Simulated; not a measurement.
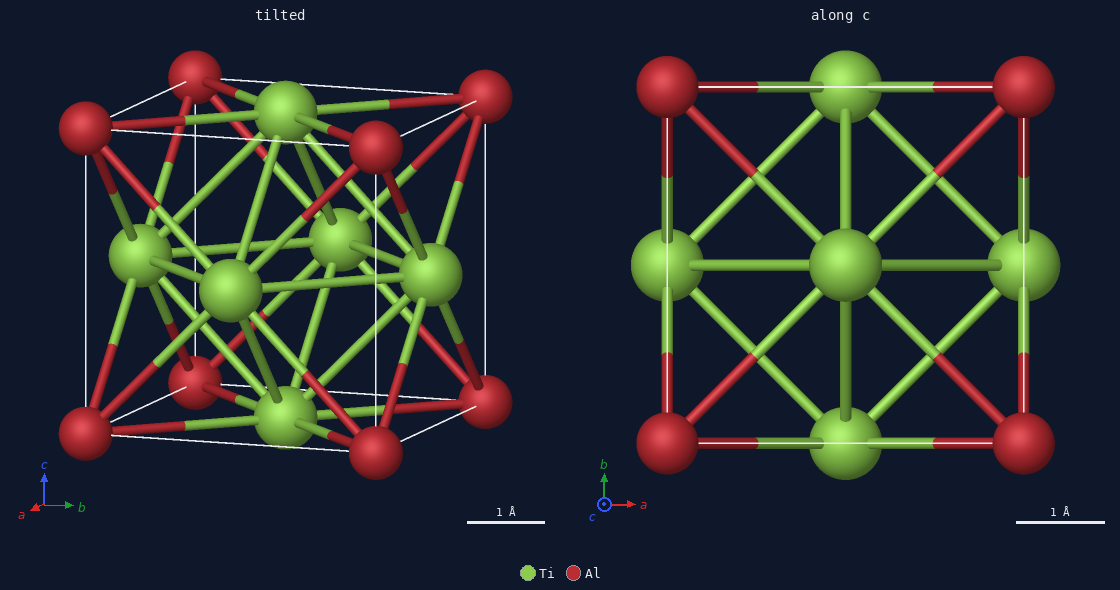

Crystal structure, ball-and-stick style, seen slightly off an axis and along the c axis. The parallelepiped is the conventional unit cell. Cell: a = 4.05 Å, b = 4.05 Å, c = 4.05 Å, α = 90.00°, β = 90.00°, γ = 90.00°.

The model was built from a random cell made by a generator, so it need not be a real form of the compound. Earlier steps of the study may have refined or changed the cell and positions. It was the input of a calculation with the program.

Q: What is this?

A: Chemical formula Ti3Al. The structure has Pm-3m (No. 221) symmetry and a primitive cubic lattice. Prototype: Cu₃Au (L1₂) type. Cell content: 3 Ti, 1 Al, that is 1 formula unit. Ti bonds to eight Ti and four Al in a cuboctahedral arrangement (about 2.9 Å to Ti, 2.9 Å to Al). Around each Al lie twelve Ti in a cuboctahedral arrangement at about 2.9 Å. The bonds build a three-dimensional framework.

Setup: unnamed code, DFT PBE, scalar-relativistic, plane waves, PAW; a basis cut at 420 eV, the zone sampled with 12×12×12 points, Gaussian smearing of 0.1 eV, no spin polarisation.

Q: Classify it as metallic or gapped, with the value.

A: No gap: in this calculation bands cross the Fermi level.

Q: What net charge does each kind of atom have (Bader)?

A: Ti +0.39 e; Al -1.16 e.

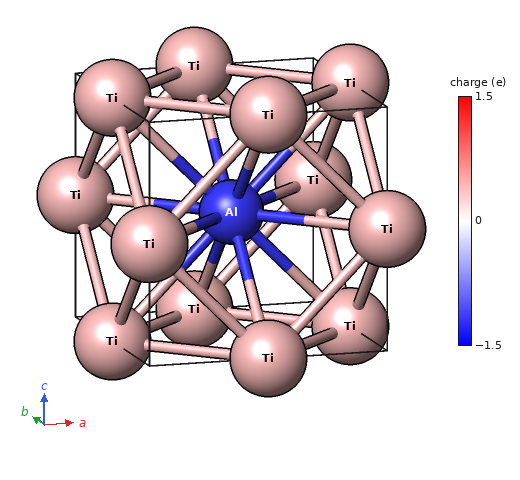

The atoms coloured by those charges. The run's cell of 4 atoms is drawn, so axes and origin can differ from the first picture.

Q: Do the forces and the stress vanish for this geometry?

A: Yes. All forces vanish to within 0.01 eV/Å. The pressure is 0.0 GPa, close to zero.

Run time: the PBE single point behind this (4 atoms in its input) took 21 s on one thread of Intel Xeon Platinum 8559C (Emerald Rapids), with a peak memory of 0.46 GiB. The command was `dft run input.yaml --threads 1 --pin off --max-ram 2560MiB --backend cpu --events-out ev --progress --plain --runs-dir out`. The host was shared with other jobs. The program was a development build.
